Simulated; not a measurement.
**Single-point calculation of TaN**

The run: single-point calculation of TaN (R-3m, 6 atoms in the cell). Method and program: DFT, LDA, plane waves, PAW, no spin polarisation.

The structure was built on a prototype by a generator; it need not be a known phase.

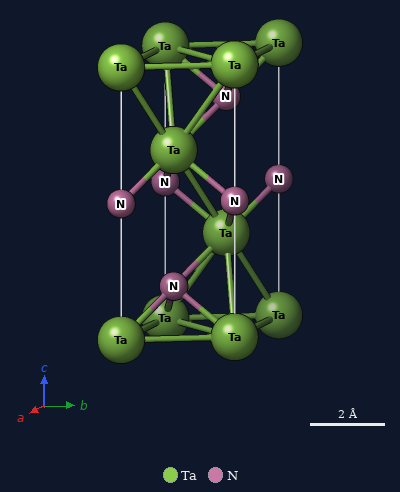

**Figure 1.** The structure (ball-and-stick view of the cell of the calculation, seen slightly off an axis).

### Input
```yaml
crystal:
  lattice:
    - [3.1298722571, 2.932e-07, 0.0]
    - [-1.5649363825, 2.7105487387, 0.0]
    - [0.0, 0.0, 7.6186303451]
  atoms:
    - { symbol: Ta, position: [0.0, 0.0, 0.0] }
    - { symbol: "N", position: [0.6666666667, 0.3333333333, 0.1666666667] }
    - { symbol: Ta, position: [0.3333333333, 0.6666666667, 0.3333333333] }
    - { symbol: "N", position: [0.0, 0.0, 0.5] }
    - { symbol: Ta, position: [0.6666666667, 0.3333333333, 0.6666666667] }
    - { symbol: "N", position: [0.3333333333, 0.6666666667, 0.8333333333] }
kpoints:
  mp_grid: { grid: [12, 12, 6] }
hamiltonian:
  xc: lda
scf:
  occupations: { method: gaussian, width: 0.1 }
  mixing: { algorithm: broyden, beta: 0.7, ndim: 2 }
  convergence: { dr2_threshold: 1.0e-11 }
output:
  forces: true
  eigenvalues: true
  stress: true
```

Run on 1 thread of Arm Neoverse N1, 16 GiB of memory available, shared host.

Run as:
```bash
dft run input.yaml --threads 1 --pin off --max-ram 2560MiB --backend cpu --events-out ev --progress --plain --runs-dir out
```

### Log
```
Engine: dft, aarch64-unknown-linux-gnu
Pseudopotentials: kind: paw
Pseudopotential: Ta, paw, valence charge 13, recommended cutoff 420 eV (normal), Ta.paw
Pseudopotential: N, paw, valence charge 5, recommended cutoff 420 eV (normal), N.paw
Functional definition: SPW92
  exchange = slater_x
  correlation = pw_c
Crystal: 6 atoms, lattice volume = 64.634 Å³
Basis set: ecut = 420 eV, 1249 PW (Γ)
Bands: 33, of which v1, the nominal top of the filled ones, is band 27 counted from 1 (26 counted from 0)
Symmetry: 36 space group operations
Space group: R-3m (ITA 166), of the structure as read, at distance tolerance 4.0e-5 Å
k-points: 100 of 864
Non-local potential: Ta, projectors of the file, l = 0: 3, l = 1: 2, l = 2: 2, l = 3: 1
Non-local potential: N, projectors of the file, l = 0: 2, l = 1: 2, l = 2: 1
PAW form: soft (Blöchl's): semilocal exchange-correlation on the pseudo side does not see the compensation charge
PAW frozen core: Ta, regenerated for the run's functional, and the local potential with it (the file was generated under x = pbe(κ = 0.804, μ = 0.2195149727645171), c = pbe(β = 0.06672455060314922))
PAW frozen core: N, regenerated for the run's functional, and the local potential with it (the file was generated under x = pbe(κ = 0.804, μ = 0.2195149727645171), c = pbe(β = 0.06672455060314922))
PAW one-centre angular grid: Ta, 590 points (default); XC on 64 Gauss nodes
PAW one-centre angular grid: N, 110 points (default); XC on 64 Gauss nodes
Initial density: superposition of atomic densities (neutral atoms: chi_scale 0, normalization atom), corrected by the library's trained network
Initial wavefunctions: pseudopotential atomic-orbital guess
Functional: x = slater, c = lda
SCF iter   1: F=—  HF=-30175.988922 eV  |F-HF|=—  |Δ(HF+E_count)|=         —  Δρ=1.15e-2  dr2=9.85e-2  ethr=1.77e-3  ⟨swp⟩=5.3  Hψ=13230  notcnv=0
preconditioner: auto → Kerker (q_TF=auto, 2.648 Å⁻¹)  [metal: Δε(μ)=0.025 eV  Ē_g=9.431 eV  σ=0.100 eV  W_gap=0.14  n_scr=24 (ndim 2)  ℏωp=25.3 eV  f_vac=0.000  D(μ)=2.93/eV (n_scr^D=36)]
SCF iter   2: F=—  HF=-30175.967458 eV  |F-HF|=—  |Δ(HF+E_count)|=   2.15e-2  Δρ=4.81e-3  dr2=7.78e-3  ethr=1.82e-4  ⟨swp⟩=2.0  Hψ=5778  notcnv=0  defer=44  κ⁻¹=1.0e0(r=1)
SCF iter   3: F=—  HF=-30175.965588 eV  |F-HF|=—  |Δ(HF+E_count)|=   1.87e-3  Δρ=1.20e-3  dr2=5.98e-4  ethr=1.44e-5  ⟨swp⟩=2.0  Hψ=4694  notcnv=0  defer=44  κ⁻¹=5.2e-3(r=2)
SCF iter   4: F=—  HF=-30175.965436 eV  |F-HF|=—  |Δ(HF+E_count)|=   1.53e-4  Δρ=1.01e-4  dr2=2.35e-6  ethr=1.11e-6  ⟨swp⟩=2.0  Hψ=4117  notcnv=0  defer=44  κ⁻¹=4.3e-2(r=2)
SCF iter   5: F=—  HF=-30175.965429 eV  |F-HF|=—  |Δ(HF+E_count)|=   6.36e-6  Δρ=4.95e-5  dr2=5.25e-7  ethr=4.35e-9  ⟨swp⟩=2.0  Hψ=4850  notcnv=0  defer=44  κ⁻¹=1.1e-3(r=2)
SCF iter   6: F=—  HF=-30175.965430 eV  |F-HF|=—  |Δ(HF+E_count)|=   2.36e-7  Δρ=1.25e-5  dr2=1.11e-7  ethr=9.73e-10  ⟨swp⟩=2.0  Hψ=4663  notcnv=0  defer=44  κ⁻¹=4.8e-1(r=2)
SCF iter   7: F=—  HF=-30175.965429 eV  |F-HF|=—  |Δ(HF+E_count)|=   2.56e-8  Δρ=1.96e-6  dr2=1.92e-9  ethr=2.05e-10  ⟨swp⟩=2.0  Hψ=4563  notcnv=0  defer=44  κ⁻¹=3.9e-2(r=2)
SCF iter   8: F=—  HF=-30175.965429 eV  |F-HF|=—  |Δ(HF+E_count)|=  2.15e-10  Δρ=7.24e-7  dr2=1.85e-10  ethr=3.56e-12  ⟨swp⟩=2.0  Hψ=4420  notcnv=0  defer=43  κ⁻¹=2.0e-3(r=2)
SCF iter   9: F=-30175.965429 eV  HF=-30175.965429 eV  |F-HF|=1.09e-11  |Δ(HF+E_count)|=  5.82e-11  Δρ=1.18e-7  dr2=2.40e-12  ethr=1.00e-12  ⟨swp⟩=8.4  Hψ=17241  notcnv=0
SCF 1 converged in 9 iterations: F = -30175.965429 eV  dr2 = 2.40e-12
  greatest PAW one-centre occupation: 1.000 electrons in one spin orbital (limit 2), on the Ta atom at site 4 (counted from 0), in its partial waves of l = 0
```

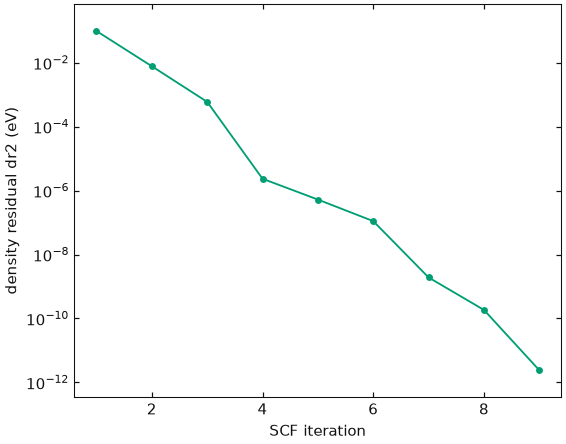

**Figure 2.** Convergence of the self-consistent field: density residual dr2 against the SCF iteration. The residual falls at every step.

```
SCF converged after 9 iterations
Stability not checked: this state was not tested for a lower state beside it, because the mixer in use, unlike msr1, does not test its closes by its own steps (another_mixer; see scf.mixing.algorithm and scf.lower_state_search)
Free energy (F): -30175.965429 eV
Harris-Foulkes:  -30175.965429 eV  (|F-HF|=1.09e-11)
Internal energy: -30175.951097 eV  (E = F + TS)
E sigma→0 (E₀):  -30175.958263 eV
Entropy (-TS):   -0.014332 eV (-2.389 meV/atom)
Fermi energy:    20.994588 eV
--- Per-component energies (eV) ---
  E_band       = -164.732474
  E_kinetic    = 1499.068696
  E_local      = -1796.171950  (includes V_loc(G=0)·N_el)
  E_nonlocal   = 200.351634
  E_hartree    = 596.378590
  E_xc         = -832.646790
  E_vxc        = -845.061222  (∫ρ·V_xc dr)
  E_paw        = -24801.714822  (= ΣΔE_a)
  E_vpaw       = -415.677284  (= ΣTr[D̂ρ^β])
  E_aug_tail   = 0.000440  (compensation charges beyond the density's cutoff)
  E_ewald      = -5042.233737
  E_core_change = 1.016840  (= ΣΔE_core)
  E_smearing   = -0.014332  (= −TS)
  E_closure    = 0.000000  (closes the sum)
  Σ components = -30175.965429   (vs F -30175.965429, Δ=0.00e0)
--- Forces (eV/Å), atoms counted from 1 ---
  atom   1  Ta    -0.00000000    -0.00000000    -0.00000000
  atom   2  N     -0.00000000    -0.00000000    -0.00000000
  atom   3  Ta    -0.00000000     0.00000000     0.00000000
  atom   4  N      0.00000000     0.00000000     0.00000000
  atom   5  Ta    -0.00000000     0.00000000    -0.00000000
  atom   6  N      0.00000000    -0.00000000     0.00000000
  max |Σ_I F_I| component: 7.73e-29 eV/Å
--- Stress (GPa, compression-positive) ---
      -15.952464       0.000000      -0.000000
        0.000000     -15.952464      -0.000000
       -0.000000      -0.000000     -15.923843
  P = ⅓ Tr σ = -15.9429 GPa (-159.429 kbar)
--- Band table (eV; the first three rows and the last of 100) ---
  k-point 0: bands = ["-48.4213", "-48.3803", "-48.3803", "-15.2935", "-15.2935", "-14.7327", "-14.7327", "-14.7327", "-14.7327", "-14.6706", "-14.6706", "-14.6603", "2.5017", "4.5837", "4.5837", "12.1620", "12.1620", "14.0820", "14.0820", "14.0820", "14.0820", "17.2612", "17.2612", "17.2974", "18.8938", "18.8938", "18.9899", "21.0222", "21.0222", "21.0785", "21.0785", "21.6016", "21.6016"]
  k-point 1: bands = ["-48.4197", "-48.3893", "-48.3730", "-15.3988", "-15.1617", "-14.7436", "-14.7436", "-14.7193", "-14.7193", "-14.6872", "-14.6731", "-14.6731", "2.5760", "4.0698", "5.0537", "11.4476", "13.0300", "13.7596", "13.7596", "14.5234", "14.5234", "16.8935", "16.9830", "16.9830", "19.0190", "19.0190", "19.1635", "20.4968", "20.9231", "20.9231", "21.3379", "21.3379", "21.7895"]
  k-point 2: bands = ["-48.4149", "-48.3988", "-48.3682", "-15.4665", "-15.0180", "-14.7640", "-14.7506", "-14.7506", "-14.7050", "-14.7050", "-14.6804", "-14.6804", "2.7926", "3.5714", "5.3993", "10.9595", "13.5638", "13.5638", "13.9988", "15.0722", "15.0722", "16.0266", "16.3786", "16.3786", "19.3168", "19.3168", "19.4428", "20.0531", "20.2866", "20.2866", "22.1253", "22.1253", "22.5471"]
  k-point 99: bands = ["-48.3551", "-48.3551", "-48.3551", "-15.2809", "-15.2809", "-15.2809", "-15.0531", "-15.0531", "-15.0531", "-14.8687", "-14.8687", "-14.8687", "4.6682", "4.6682", "4.6682", "12.6786", "12.6786", "12.6786", "14.2005", "14.2005", "14.2005", "14.3443", "14.3443", "14.3443", "20.9370", "20.9370", "20.9370", "21.1156", "21.1156", "21.1156", "24.0264", "24.0264", "24.0264"]
```

### Summary

```tsv
quantity	value
outcome	converged
space group (tolerance 0.01 Å)	R-3m (166)
electrons treated	54
free energy	−30175.9654 eV
Fermi energy	20.995 eV
gap on the k-point mesh	none (metallic)
pressure	−15.94 GPa
largest force (length of the vector)	under 0.001 eV/Å
wall time	24 s
peak memory	0.41 GiB
```

### Notes

Settings noted for this run: scf.mixing.algorithm set to broyden; scf.mixing.beta set to 0.7; scf.mixing.ndim set to 2; hamiltonian.xc set to lda (from pbe); scf.convergence.dr2_threshold set to 1e-11; basis.ecutwfc removed. Spin–orbit coupling is left out, which matters for Ta. The cell is under a tension of 15.9 GPa at this level, so it is not at its volume of zero pressure.
